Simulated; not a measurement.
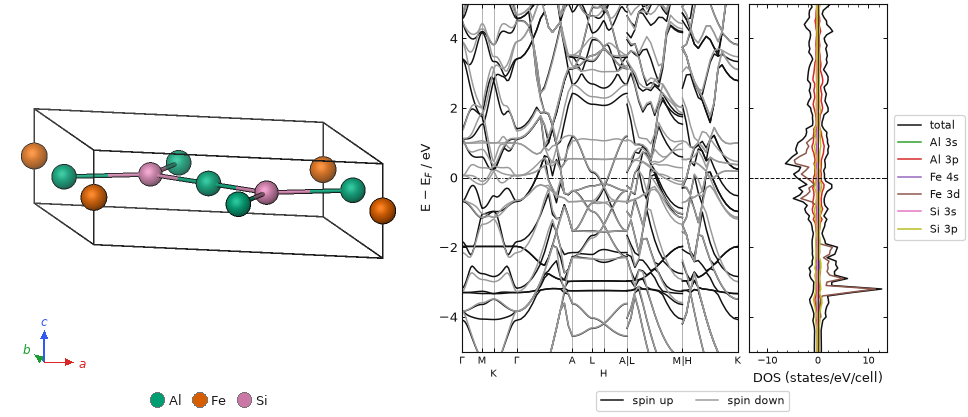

Band structure and density of states, beside the structure. Energies are counted from the Fermi level. The partial curves are projected on Löwdin-orthogonalised atomic shells. Spin-down states are drawn negative.

System: Al₃FeSi₂, space group P6/mmm, 6 atoms in the cell.

```cif
data_structure
_symmetry_space_group_name_H-M 'P 1'
_symmetry_Int_Tables_number 1
_cell_length_a 8.4413
_cell_length_b 8.4413
_cell_length_c 2.6391
_cell_angle_alpha 90.000
_cell_angle_beta 90.000
_cell_angle_gamma 120.000
_cell_volume 162.85
loop_
_atom_site_label
_atom_site_type_symbol
_atom_site_fract_x
_atom_site_fract_y
_atom_site_fract_z
_atom_site_occupancy
Al1 Al 0.50000 0.00000 0.50000 1
Al2 Al 0.00000 0.50000 0.50000 1
Al3 Al 0.50000 0.50000 0.50000 1
Fe1 Fe 0.00000 0.00000 0.50000 1
Si1 Si 0.33333 0.66667 0.50000 1
Si2 Si 0.66667 0.33333 0.50000 1
```

Method: DFT PBE, scalar-relativistic, plane waves, PAW, spin-polarised, 6×6×14 k mesh, 420 eV cutoff.

> Metal, semiconductor or insulator?

A metal: 4 spin-up and 4 spin-down bands cross the Fermi level along this path.

> Which states dominate at the Fermi level?

By projected weight, the states within 0.3 eV of the Fermi level are Fe 3d (40 %), Al 3p (30 %) and Si 3p (20 %).

> What do the unequal spin channels mean for the moment?

The two spin channels differ: the cell has a net moment of 3.5 μB, with spin up in the majority.

The structure is an invented one, so it need not be a known or stable phase.

The PBE single point behind this (6 atoms in its input) took 23 min (wall time) on one thread of Arm Neoverse V2, with a peak memory of 2.3 GiB. Command: `dft run input.yaml --threads 1 --pin off --max-ram 2560MiB --backend cpu --events-out ev --progress --plain --runs-dir out`. The host was shared, and the program was a development build.
